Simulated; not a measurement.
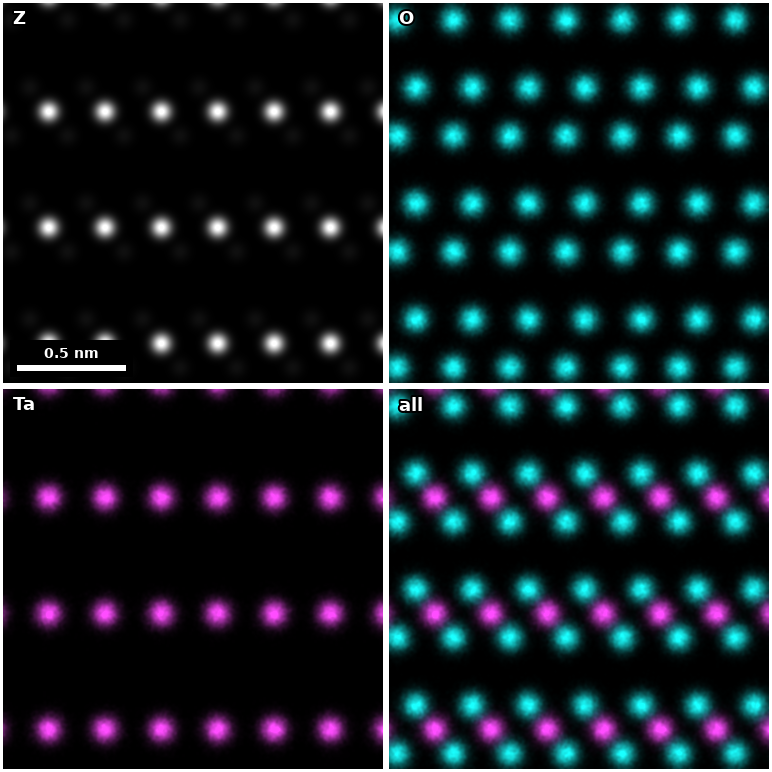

A crystal along [100]. Panel Z: The image is simulated as a sum over atoms of Z^1.6, blurred by a 0.65 Å probe (no channelling). The display is stretched by a gamma of 0.8; percentages refer to the linear signal. The other panels are simulated element maps (the number of atoms of one element along the beam, blurred by 0.9 Å, with counting noise; each on its own scale, no channelling); the last overlays them.

**Describe the distribution of the elements over the columns.**

The projected cell (2.61 × 5.36 Å, 90°) holds 3 columns: 2 of O and 1 of Ta. No column is shared by two of the mapped elements. The brightest columns of the Z-contrast image hold Ta.

The crystal is TaO$_{2}$ (P-3m1, No. 164). Structure used: the geometry relaxed at fixed volume with DFT PBEsol, scalar-relativistic, plane waves, PAW; the starting structure was generated, so it need not be a known form of this composition.

The PBEsol fixed-volume relaxation behind this (3 atoms in its input) took 20 s of wall time on 4 threads (processor not recorded). The program was a development build.
